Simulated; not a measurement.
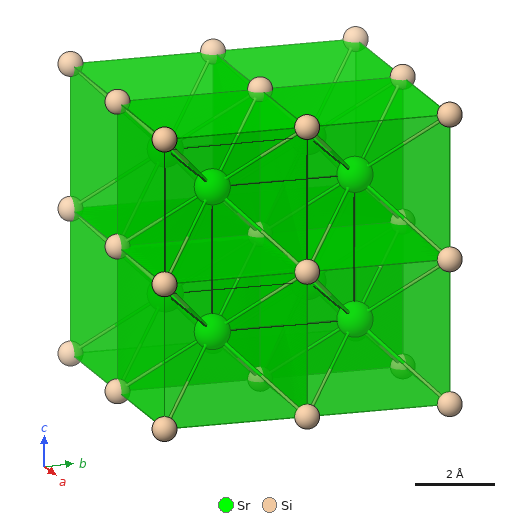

The image is a polyhedral drawing of a crystal, viewed slightly off an axis. The edges of the conventional unit cell are marked. Some atoms of the next cells are drawn as well.

SrSi, caesium chloride (CsCl, B2) type, space group Pm-3m (No. 221), a = 3.809 Å, b = 3.809 Å, c = 3.809 Å, α = 90.00°, β = 90.00°, γ = 90.00°. Source of the structure: a structure type filled with these elements by a generator (whether the compound takes this form wasn't checked). Earlier steps of the study, as a rule a relaxation of our own, may have changed the cell and positions, so they can lie some per cent off the listed ones. It was the input of a calculation with the program.

This one geometry was computed with an electronic-structure code (DFT, plane waves, PAW) at five levels of theory: PBE, PBEsol, LDA, r2SCAN and PBE with spin-orbit coupling.

Which level gives the highest pressure at this volume, and what does that say about its equilibrium volume?

Highest: PBE (0.0 GPa), r2SCAN (0.1 GPa) and PBE with spin-orbit coupling (0.0 GPa), which points to the largest equilibrium volume. Lowest, with the smallest volume: LDA (-3.2 GPa). Levels within 0.5 GPa of each other can't be told apart.

How does the band gap change with the level of theory?

All levels give a metal.

Collect the results in a table.

| level | cutoff (eV) | k-mesh of the run's cell | gap (eV) | pressure (GPa) |
| --- | --- | --- | --- | --- |
| PBE | 420 | 10×10×10 | metal | 0.0 |
| PBEsol | 420 | 10×10×10 | metal | -1.9 |
| LDA | 420 | 10×10×10 | metal | -3.2 |
| r2SCAN | 500 | 10×10×10 | metal | 0.1 |
| PBE with spin-orbit coupling | 420 | 10×10×10 | metal | 0.0 |

Gaps are taken on the k-mesh, the band path or extra points of each run.

Wall-clock times with 2 atoms in the input: LDA single point, 1.5 s; PBEsol single point, 1.5 s; r2SCAN single point, 4 s; PBE single point, 7.6 s; PBE single point with spin-orbit coupling, 9.2 s. They ran on 2 threads of Arm Neoverse V2. Launch command: `dft run input.yaml --threads 2 --pin off --max-ram 2662MiB --backend cpu --events-out ev --progress --plain --runs-dir out`. The times give a sense of scale, and aren't a controlled comparison. The hosts were shared, and the program was a development build.
